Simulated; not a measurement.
## Geometry relaxation of W (part 1 of 2)

- system: W (2 atoms in the cell)
- method: DFT PBE, scalar-relativistic, plane waves, PAW, no spin polarisation

The structure was made by a generator; it need not be a known phase. Figures and captions count atoms from 1; the log counts them from 0 in places.

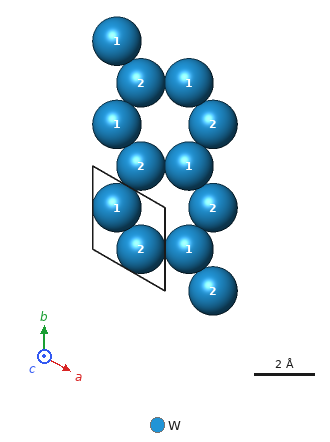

Fig. 1: The structure as given in the input (spheres-only view of the cell of the calculation, repeated 2 × 3 × 1, along the c axis; atoms are numbered from 1 in the order of the input).

The input
```yaml
crystal:
  lattice:
    - [2.8150416393, 0.0, 0.0]
    - [-1.4075208196, 2.4378975723, 0.0]
    - [0.0, 0.0, 4.5979013441]
  atoms:
    - { symbol: W, position: [0.3333333333, 0.6666666667, 0.75] }
    - { symbol: W, position: [0.6666666667, 0.3333333333, 0.25] }
basis:
  ecutwfc: 420
  ecutrho_ratio: 4
kpoints:
  mp_grid: { grid: [18, 18, 10] }
hamiltonian:
  xc: pbe
scf:
  occupations: { method: gaussian, width: 0.05 }
output:
  forces: true
  stress: true
  eigenvalues: true
relax:
  f_tol: 0.01
  max_steps: 60
  cell: { stress_tol: 0.04 }
```

Run on 2 threads of an x86-64 CPU, shared host.

The program's output
```
Engine: dft, x86_64-unknown-linux-gnu
Pseudopotentials: kind: paw
Pseudopotential: W, paw, valence charge 14, recommended cutoff 420 eV (normal), W.paw
Functional definition: PBE
  parameter kappa = 0.804
  parameter beta = 0.06672455060314922
  exchange = pbe_x(kappa = kappa, mu = beta*pi^2/3)
  correlation = pbe_c(beta = beta)
Crystal: 2 atoms, lattice volume = 31.554 Å³
Basis set: ecut = 420 eV, 615 PW (Γ), exchange–correlation on 40×40×64 points (8 copies of the dense FFT grid, shifted against one another)
Bands: 18, of which v1, the nominal top of the filled ones, is band 14 counted from 1 (13 counted from 0)
Symmetry: 24 space group operations
Space group: P63/mmc (ITA 194), of the structure as read, at distance tolerance 3.2e-5 Å
k-points: 222 of 3240
Non-local potential: W, projectors of the file, l = 0: 3, l = 1: 2, l = 2: 2, l = 3: 1
PAW form: soft (Blöchl's): semilocal exchange-correlation on the pseudo side does not see the compensation charge
PAW one-centre angular grid: W, 590 points (default); XC on 64 Gauss nodes
Initial density: superposition of atomic densities (neutral atoms: chi_scale 0, normalization atom), corrected by the library's trained network
Initial wavefunctions: pseudopotential atomic-orbital guess
Functional: x = pbe(κ = 0.804, μ = 0.2195149727645171), c = pbe(β = 0.06672455060314922)
SCF iter   1: F=—  HF=-20768.469955 eV  |F-HF|=—  |Δ(HF+E_count)|=         —  Δρ=8.26e-3  dr2=1.94e-2  ethr=1.77e-3  ⟨swp⟩=5.4  Hψ=17357  notcnv=0
preconditioner: auto → none  [metal: Δε(μ)=0.000 eV  Ē_g=5.435 eV  σ=0.050 eV  W_gap=0.00  n_scr=8 (ndim 8)  ℏωp=22.9 eV  f_vac=0.000  D(μ)=2.63/eV (n_scr^D=34)  sad-step TF]
SCF iter   2: F=—  HF=-20768.466933 eV  |F-HF|=—  |Δ(HF+E_count)|=   3.02e-3  Δρ=5.32e-3  dr2=8.37e-3  ethr=6.92e-5  ⟨swp⟩=1.1  Hψ=5790  notcnv=0
SCF iter   3: F=—  HF=-20768.464453 eV  |F-HF|=—  |Δ(HF+E_count)|=   2.48e-3  Δρ=2.83e-4  dr2=1.14e-5  ethr=2.99e-5  ⟨swp⟩=2.0  Hψ=6103  notcnv=0
SCF iter   4: F=—  HF=-20768.464431 eV  |F-HF|=—  |Δ(HF+E_count)|=   2.17e-5  Δρ=7.30e-5  dr2=1.27e-6  ethr=4.08e-8  ⟨swp⟩=2.0  Hψ=7077  notcnv=0
iter 5 did not close the SCF: its close was put off for the readings that it lacked (scf_convergence_deferred on its scf_iter line)
SCF iter   5: F=-20768.464431 eV  HF=-20768.464431 eV  |F-HF|=5.95e-9  |Δ(HF+E_count)|=   1.97e-7  Δρ=1.59e-5  dr2=3.85e-8  ethr=4.53e-9  ⟨swp⟩=2.9  Hψ=6789  notcnv=0
SCF iter   6: F=-20768.464431 eV  HF=-20768.464431 eV  |F-HF|=1.49e-10  |Δ(HF+E_count)|=   1.32e-8  Δρ=2.74e-6  dr2=1.21e-9  ethr=1.38e-10  ⟨swp⟩=2.5  Hψ=13712  notcnv=0
SCF 1 converged in 6 iterations: F = -20768.464431 eV  dr2 = 1.21e-9
  greatest PAW one-centre occupation: 1.000 electrons in one spin orbital (limit 2), on the W atom at site 1 (counted from 0), in its partial waves of l = 0
relax step   1: F+E_penalty+E_count = -20768.46443078 eV  Δ(F+E_penalty+E_count) = +0.000e0 eV  max|allowed force component| = 9.541e-18 eV/Å  Δτ_max = 0.0000 Å  P = +12.204 GPa  Ω = 31.554 Å³  (6 SCF iters, dr2 threshold 1.00e-7 eV, accepted)
Crystal: 2 atoms, lattice volume = 33.878 Å³
Basis set: ecut = 420 eV, 665 PW (Γ), exchange–correlation on 40×40×64 points (8 copies of the dense FFT grid, shifted against one another)
Initial density: handed on by an earlier stage of this run
Initial wavefunctions: those handed on with the density
iter 1 solved again at ethr=5.87e-5 eV; its pass at ethr=3.10e-3 eV (dr2=1.64e-2 eV) is discarded
SCF iter   1: F=—  HF=-20768.567545 eV  |F-HF|=—  |Δ(HF+E_count)|=         —  Δρ=8.32e-3  dr2=1.69e-2  ethr=5.87e-5  ⟨swp⟩=1.0  Hψ=23791  notcnv=0
preconditioner: auto → Kerker (q_TF=auto, 2.643 Å⁻¹)  [metal: Δε(μ)=0.006 eV  Ē_g=5.072 eV  σ=0.050 eV  W_gap=0.07  n_scr=10 (ndim 8)  ℏωp=22.1 eV  f_vac=0.000  D(μ)=2.69/eV (n_scr^D=34)]
SCF iter   2: F=—  HF=-20768.564086 eV  |F-HF|=—  |Δ(HF+E_count)|=   3.46e-3  Δρ=4.78e-3  dr2=5.99e-3  ethr=5.87e-5  ⟨swp⟩=1.0  Hψ=3996  notcnv=0
SCF iter   3: F=—  HF=-20768.562211 eV  |F-HF|=—  |Δ(HF+E_count)|=   1.87e-3  Δρ=5.12e-4  dr2=5.32e-5  ethr=2.14e-5  ⟨swp⟩=2.3  Hψ=5176  notcnv=0
SCF iter   4: F=—  HF=-20768.562212 eV  |F-HF|=—  |Δ(HF+E_count)|=   1.13e-6  Δρ=6.40e-5  dr2=1.25e-6  ethr=1.90e-7  ⟨swp⟩=2.4  Hψ=6911  notcnv=0
iter 5 did not close the SCF: its close was put off for the readings that it lacked (scf_convergence_deferred on its scf_iter line)
SCF iter   5: F=-20768.562212 eV  HF=-20768.562212 eV  |F-HF|=6.76e-9  |Δ(HF+E_count)|=   1.83e-7  Δρ=1.29e-5  dr2=3.76e-8  ethr=4.46e-9  ⟨swp⟩=2.4  Hψ=5634  notcnv=0
SCF iter   6: F=-20768.562212 eV  HF=-20768.562212 eV  |F-HF|=4.44e-10  |Δ(HF+E_count)|=   2.91e-9  Δρ=2.22e-6  dr2=1.54e-9  ethr=1.34e-10  ⟨swp⟩=2.2  Hψ=12684  notcnv=0
SCF 2 converged in 6 iterations: F = -20768.562212 eV  dr2 = 1.54e-9
relax step   2: F+E_penalty+E_count = -20768.56221195 eV  Δ(F+E_penalty+E_count) = -9.778e-2 eV  max|allowed force component| = 3.701e-17 eV/Å  Δτ_max = 0.0000 Å  P = -7.757 GPa  Ω = 33.878 Å³  energy of the carried Pulay correction = -9.558e-4 eV  (6 SCF iters, dr2 threshold 2.00e-7 eV, accepted)
Crystal: 2 atoms, lattice volume = 33.467 Å³
iter 1 solved again at ethr=3.87e-5 eV; its pass at ethr=3.10e-3 eV (dr2=1.08e-2 eV) is discarded
SCF iter   1: F=—  HF=-20768.628420 eV  |F-HF|=—  |Δ(HF+E_count)|=         —  Δρ=6.30e-3  dr2=1.13e-2  ethr=3.87e-5  ⟨swp⟩=1.0  Hψ=23067  notcnv=0
preconditioner: auto → Kerker (q_TF=auto, 2.648 Å⁻¹)  [metal: Δε(μ)=0.002 eV  Ē_g=5.155 eV  σ=0.050 eV  W_gap=0.02  n_scr=10 (ndim 8)  ℏωp=22.2 eV  f_vac=0.000  D(μ)=2.34/eV (n_scr^D=22)]
SCF iter   2: F=—  HF=-20768.625816 eV  |F-HF|=—  |Δ(HF+E_count)|=   2.60e-3  Δρ=3.58e-3  dr2=3.83e-3  ethr=3.87e-5  ⟨swp⟩=1.0  Hψ=3996  notcnv=0
SCF iter   3: F=—  HF=-20768.624541 eV  |F-HF|=—  |Δ(HF+E_count)|=   1.27e-3  Δρ=4.02e-4  dr2=2.58e-5  ethr=1.37e-5  ⟨swp⟩=2.5  Hψ=5256  notcnv=0
SCF iter   4: F=—  HF=-20768.624570 eV  |F-HF|=—  |Δ(HF+E_count)|=   2.93e-5  Δρ=4.38e-5  dr2=3.93e-7  ethr=9.21e-8  ⟨swp⟩=2.4  Hψ=7019  notcnv=0
iter 5 did not close the SCF: its close was put off for the readings that it lacked (scf_convergence_deferred on its scf_iter line)
SCF iter   5: F=-20768.624570 eV  HF=-20768.624570 eV  |F-HF|=4.20e-9  |Δ(HF+E_count)|=   4.66e-8  Δρ=8.17e-6  dr2=8.14e-9  ethr=1.40e-9  ⟨swp⟩=2.2  Hψ=5095  notcnv=0
SCF iter   6: F=-20768.624570 eV  HF=-20768.624570 eV  |F-HF|=2.91e-11  |Δ(HF+E_count)|=   4.65e-9  Δρ=9.69e-7  dr2=1.80e-10  ethr=2.91e-11  ⟨swp⟩=1.4  Hψ=11030  notcnv=0
SCF 3 converged in 6 iterations: F = -20768.624570 eV  dr2 = 1.80e-10
relax step   3: F+E_penalty+E_count = -20768.62457050 eV  Δ(F+E_penalty+E_count) = -6.236e-2 eV  max|allowed force component| = 6.014e-17 eV/Å  Δτ_max = 0.0000 Å  P = -4.085 GPa  Ω = 33.467 Å³  energy of the carried Pulay correction = -7.914e-4 eV  (6 SCF iters, dr2 threshold 2.00e-7 eV, accepted)
Crystal: 2 atoms, lattice volume = 32.989 Å³
iter 1 solved again at ethr=5.15e-5 eV; its pass at ethr=3.10e-3 eV (dr2=1.44e-2 eV) is discarded
SCF iter   1: F=—  HF=-20768.644766 eV  |F-HF|=—  |Δ(HF+E_count)|=         —  Δρ=6.84e-3  dr2=1.51e-2  ethr=5.15e-5  ⟨swp⟩=1.0  Hψ=23193  notcnv=0
preconditioner: auto → Kerker (q_TF=auto, 2.655 Å⁻¹)  [metal: Δε(μ)=0.004 eV  Ē_g=5.261 eV  σ=0.050 eV  W_gap=0.04  n_scr=10 (ndim 8)  ℏωp=22.4 eV  f_vac=0.000  D(μ)=2.27/eV (n_scr^D=22)]
SCF iter   2: F=—  HF=-20768.641166 eV  |F-HF|=—  |Δ(HF+E_count)|=   3.60e-3  Δρ=3.87e-3  dr2=5.07e-3  ethr=5.15e-5  ⟨swp⟩=1.0  Hψ=3996  notcnv=0
SCF iter   3: F=—  HF=-20768.639411 eV  |F-HF|=—  |Δ(HF+E_count)|=   1.75e-3  Δρ=4.71e-4  dr2=3.24e-5  ethr=1.81e-5  ⟨swp⟩=2.4  Hψ=5257  notcnv=0
SCF iter   4: F=—  HF=-20768.639471 eV  |F-HF|=—  |Δ(HF+E_count)|=   5.95e-5  Δρ=5.69e-5  dr2=9.52e-7  ethr=1.16e-7  ⟨swp⟩=2.5  Hψ=7093  notcnv=0
iter 5 did not close the SCF: its close was put off for the readings that it lacked (scf_convergence_deferred on its scf_iter line)
SCF iter   5: F=-20768.639471 eV  HF=-20768.639471 eV  |F-HF|=2.96e-9  |Δ(HF+E_count)|=   1.20e-7  Δρ=1.03e-5  dr2=1.49e-8  ethr=3.40e-9  ⟨swp⟩=2.2  Hψ=5393  notcnv=0
SCF iter   6: F=-20768.639471 eV  HF=-20768.639471 eV  |F-HF|=7.28e-12  |Δ(HF+E_count)|=   4.72e-9  Δρ=1.31e-6  dr2=4.04e-10  ethr=5.32e-11  ⟨swp⟩=1.8  Hψ=12602  notcnv=0
the search or the solves at the SCF's close seem to have found levels that the self-consistency loop had missed (the run counts 3). By its estimate they hold under 1e-12 electrons; where the run keeps them, the occupations were computed again with them
SCF 4 converged in 6 iterations: F = -20768.639471 eV  dr2 = 4.04e-10
relax step   4: F+E_penalty+E_count = -20768.63947078 eV  Δ(F+E_penalty+E_count) = -1.490e-2 eV  max|allowed force component| = 5.089e-17 eV/Å  Δτ_max = 0.0000 Å  P = +1.004 GPa  Ω = 32.989 Å³  energy of the carried Pulay correction = -5.973e-4 eV  (6 SCF iters, dr2 threshold 2.00e-7 eV, accepted)
Crystal: 2 atoms, lattice volume = 33.068 Å³
iter 1 solved again at ethr=3.89e-6 eV; its pass at ethr=3.10e-3 eV (dr2=1.09e-3 eV) is discarded
SCF iter   1: F=—  HF=-20768.642868 eV  |F-HF|=—  |Δ(HF+E_count)|=         —  Δρ=2.03e-3  dr2=1.35e-3  ethr=3.89e-6  ⟨swp⟩=1.8  Hψ=22487  notcnv=0
preconditioner: auto → Kerker (q_TF=auto, 2.654 Å⁻¹)  [metal: Δε(μ)=0.007 eV  Ē_g=5.238 eV  σ=0.050 eV  W_gap=0.08  n_scr=10 (ndim 8)  ℏωp=22.4 eV  f_vac=0.000  D(μ)=2.44/eV (n_scr^D=34)]
SCF iter   2: F=—  HF=-20768.642546 eV  |F-HF|=—  |Δ(HF+E_count)|=   3.22e-4  Δρ=1.13e-3  dr2=4.39e-4  ethr=3.89e-6  ⟨swp⟩=1.0  Hψ=3996  notcnv=0
SCF iter   3: F=—  HF=-20768.642394 eV  |F-HF|=—  |Δ(HF+E_count)|=   1.52e-4  Δρ=1.35e-4  dr2=3.25e-6  ethr=1.57e-6  ⟨swp⟩=2.5  Hψ=5267  notcnv=0
SCF iter   4: F=—  HF=-20768.642436 eV  |F-HF|=—  |Δ(HF+E_count)|=   4.26e-5  Δρ=1.56e-5  dr2=2.97e-8  ethr=1.16e-8  ⟨swp⟩=2.5  Hψ=7196  notcnv=0
iter 5 did not close the SCF: its close was put off for the readings that it lacked (scf_convergence_deferred on its scf_iter line)
SCF iter   5: F=-20768.642436 eV  HF=-20768.642436 eV  |F-HF|=3.31e-10  |Δ(HF+E_count)|=   1.23e-8  Δρ=2.31e-6  dr2=7.40e-10  ethr=1.06e-10  ⟨swp⟩=1.2  Hψ=4102  notcnv=0
SCF iter   6: F=-20768.642436 eV  HF=-20768.642436 eV  |F-HF|=0.00e0  |Δ(HF+E_count)|=  3.82e-10  Δρ=3.40e-7  dr2=2.71e-11  ethr=2.64e-12  ⟨swp⟩=1.3  Hψ=10159  notcnv=0
SCF 5 converged in 6 iterations: F = -20768.642436 eV  dr2 = 2.71e-11
relax step   5: F+E_penalty+E_count = -20768.64243646 eV  Δ(F+E_penalty+E_count) = -2.966e-3 eV  max|allowed force component| = 9.946e-17 eV/Å  Δτ_max = 0.0000 Å  P = -0.085 GPa  Ω = 33.068 Å³  energy of the carried Pulay correction = -6.296e-4 eV  (6 SCF iters, dr2 threshold 2.00e-7 eV, accepted)
Crystal: 2 atoms, lattice volume = 33.051 Å³
iter 1 solved again at ethr=2.55e-8 eV; its pass at ethr=3.10e-3 eV (dr2=7.14e-6 eV) is discarded
SCF iter   1: F=—  HF=-20768.642427 eV  |F-HF|=—  |Δ(HF+E_count)|=         —  Δρ=1.99e-4  dr2=1.22e-5  ethr=2.55e-8  ⟨swp⟩=2.1  Hψ=21717  notcnv=0
preconditioner: auto → Kerker (q_TF=auto, 2.654 Å⁻¹)  [metal: Δε(μ)=0.006 eV  Ē_g=5.241 eV  σ=0.050 eV  W_gap=0.07  n_scr=10 (ndim 8)  ℏωp=22.4 eV  f_vac=0.000  D(μ)=2.42/eV (n_scr^D=22)]
SCF iter   2: F=—  HF=-20768.642467 eV  |F-HF|=—  |Δ(HF+E_count)|=   4.00e-5  Δρ=1.10e-4  dr2=3.84e-6  ethr=2.55e-8  ⟨swp⟩=1.2  Hψ=4172  notcnv=0
iter 3 did not close the SCF: its close was put off for the readings that it lacked (scf_convergence_deferred on its scf_iter line)
SCF iter   3: F=-20768.642465 eV  HF=-20768.642465 eV  |F-HF|=1.47e-8  |Δ(HF+E_count)|=   1.37e-6  Δρ=1.31e-5  dr2=4.56e-8  ethr=1.37e-8  ⟨swp⟩=2.5  Hψ=5174  notcnv=0
iter 4 did not close the SCF: its close was put off for the readings that it lacked (scf_convergence_deferred on its scf_iter line)
SCF iter   4: F=-20768.642465 eV  HF=-20768.642465 eV  |F-HF|=7.28e-11  |Δ(HF+E_count)|=   1.53e-8  Δρ=2.12e-6  dr2=5.94e-10  ethr=1.63e-10  ⟨swp⟩=2.2  Hψ=5511  notcnv=0
iter 5 did not close the SCF: its close was put off for the readings that it lacked (scf_convergence_deferred on its scf_iter line)
SCF iter   5: F=-20768.642465 eV  HF=-20768.642465 eV  |F-HF|=1.82e-11  |Δ(HF+E_count)|=  1.42e-10  Δρ=2.68e-7  dr2=1.10e-11  ethr=2.12e-12  ⟨swp⟩=2.4  Hψ=6605  notcnv=0
SCF iter   6: F=-20768.642465 eV  HF=-20768.642465 eV  |F-HF|=1.09e-11  |Δ(HF+E_count)|=    0.00e0  Δρ=3.55e-8  dr2=1.51e-13  ethr=1.00e-12  ⟨swp⟩=1.0  Hψ=8880  notcnv=0
SCF 6 converged in 6 iterations: F = -20768.642465 eV  dr2 = 1.51e-13
relax step   6: F+E_penalty+E_count = -20768.64246540 eV  Δ(F+E_penalty+E_count) = -2.894e-5 eV  max|allowed force component| = 8.789e-17 eV/Å  Δτ_max = 0.0000 Å  P = +0.026 GPa  Ω = 33.051 Å³  energy of the carried Pulay correction = -6.225e-4 eV  (6 SCF iters, dr2 threshold 1.83e-7 eV, accepted)
Basis set: ecut = 420 eV, 665 PW (Γ), exchange–correlation on 40×40×72 points (8 copies of the dense FFT grid, shifted against one another)
Initial wavefunctions: pseudopotential atomic-orbital guess (no wavefunctions were taken with the density)
iter 1 solved again at ethr=4.12e-8 eV; its pass at ethr=3.10e-3 eV (dr2=1.15e-5 eV) is discarded
```

Time and hardware: the PBE cell relaxation behind this (2 atoms in its input) needed 29 s of wall time on 2 threads (processor not recorded). The program was a development build.
